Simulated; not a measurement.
**WS3: density, localisation and related maps**

Input file:

```
crystal:
  lattice:
    - [9.8500507911, 0.0, 0.0]
    - [-4.9250253956, 8.5303942136, 0.0]
    - [0.0, 0.0, 2.9463252075]
  atoms:
    - { symbol: W, position: [0.6666666667, 0.3333333333, 0.712261926] }
    - { symbol: W, position: [0.3333333333, 0.6666666667, 0.212261926] }
    - { symbol: S, position: [0.723687676, 0.1781147554, 0.2625518499] }
    - { symbol: S, position: [0.8218852446, 0.5455729206, 0.2625518499] }
    - { symbol: S, position: [0.4544270794, 0.276312324, 0.2625518499] }
    - { symbol: S, position: [0.276312324, 0.8218852446, 0.7625518499] }
    - { symbol: S, position: [0.1781147554, 0.4544270794, 0.7625518499] }
    - { symbol: S, position: [0.5455729206, 0.723687676, 0.7625518499] }
basis:
  ecutwfc: 420
kpoints:
  mp_grid: { grid: [3, 3, 10] }
hamiltonian:
  xc: pbe
scf:
  occupations: { method: gaussian, width: 0.02 }
output:
  forces: true
  stress: true
  eigenvalues: true
  write_density: true
  write_potential: true
  elf: true
  volumetric_format: npy
relax:
  adjacent_minimum: "off"
  f_tol: 0.01
  max_steps: 80
  cell: { stress_tol: 0.05 }
```

Launched as:

```sh
dft run input.yaml --threads 1 --pin off --max-ram 2560MiB --backend cpu --events-out ev --progress --plain --runs-dir out
```

Below, planes, directions and counts refer to the conventional cell (a = 9.85 Å, b = 9.85 Å, c = 2.95 Å, α = 90.00°, β = 90.00°, γ = 120.00°).

The fields are those of the relaxed geometry.

Space group P6₃; a cell that goes back to a database of computed crystals (as listed there, or changed since), not necessarily the ambient phase; a generated structure, not necessarily the stable one; changed on purpose from its base cell (the structure that the rattled cell fell into).

Computed with an electronic-structure code, DFT PBE, scalar-relativistic, plane waves, PAW.

In a PAW calculation such maps are meaningful between the atoms, not at the nuclei.

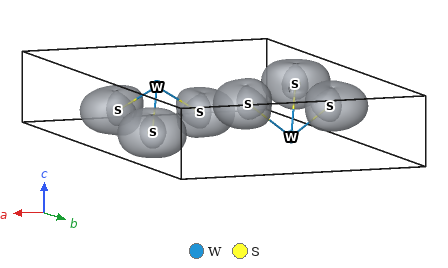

Figure 1. Isosurface of the electron localisation function at 0.75 (grey), seen at an oblique angle. Only the valence region is drawn (cores and ρ < 0.01 e/Å³ removed). Sticks mark near contacts.

**Describe the localisation domains.**

The surface consists of six regions wrapped around S (the valence shell of each), counted in one cell of 8 atoms. Any copies at cell faces, edges or corners count once. Along the contacts the grid gives the following. W–S (2.30 Å): the ELF peaks at about 0.80 in the valence shell of S, 0.8 Å from its nucleus, and is about 0.50 at the midpoint. W–W (2.95 Å): the ELF is about 0.30 at the midpoint (no localised pair shows between them).

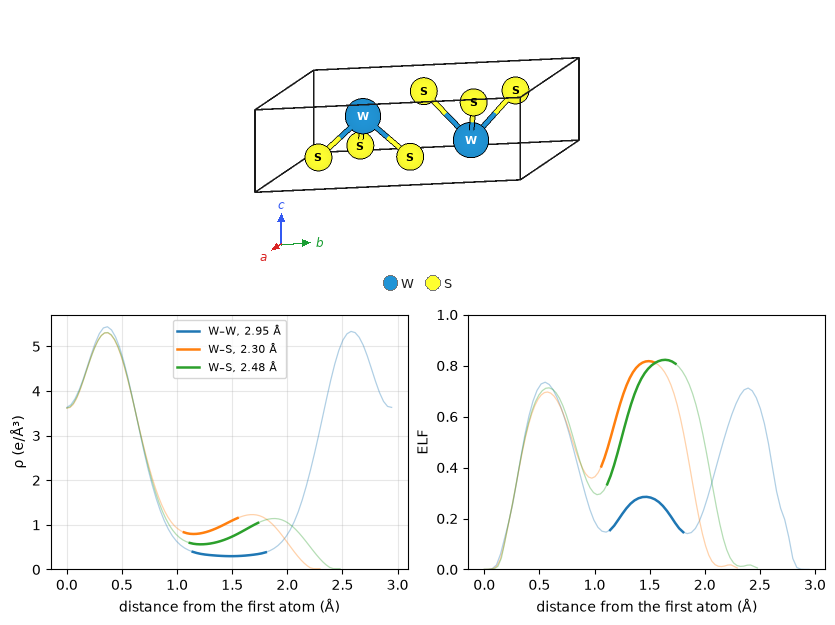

Figure 2. Valence charge density (pseudo) and electron localisation function along straight lines between neighbouring atoms. Thin, pale parts lie inside the atomic spheres. The structure is drawn too.

**Compare the contacts.**

W–W (2.95 Å): ρ at the midpoint is about 0.3 e/Å³; the ELF is about 0.30 at the midpoint: no shared electron pair shows on this line.
W–S (2.30 Å): ρ is about 0.8 e/Å³ halfway; the ELF peaks at about 0.80 in the valence shell of S, 0.8 Å from its nucleus, and is about 0.50 at the midpoint.
W–S (2.48 Å): ρ is about 0.57 e/Å³ halfway; the ELF peaks at about 0.80 in the valence shell of S, 0.8 Å from its nucleus, and is about 0.50 at the midpoint.

**Does the calculation give a band gap?**

It is gapped, with a Kohn–Sham gap of 0.82 eV on the k-point mesh, an upper bound to the gap of this method.

The PBE cell relaxation behind this (8 atoms in its input) took 42 s of wall time on one thread of Arm Neoverse V1, with a peak memory of 0.49 GiB. The host was shared, so the time is rough. The program was a development build.
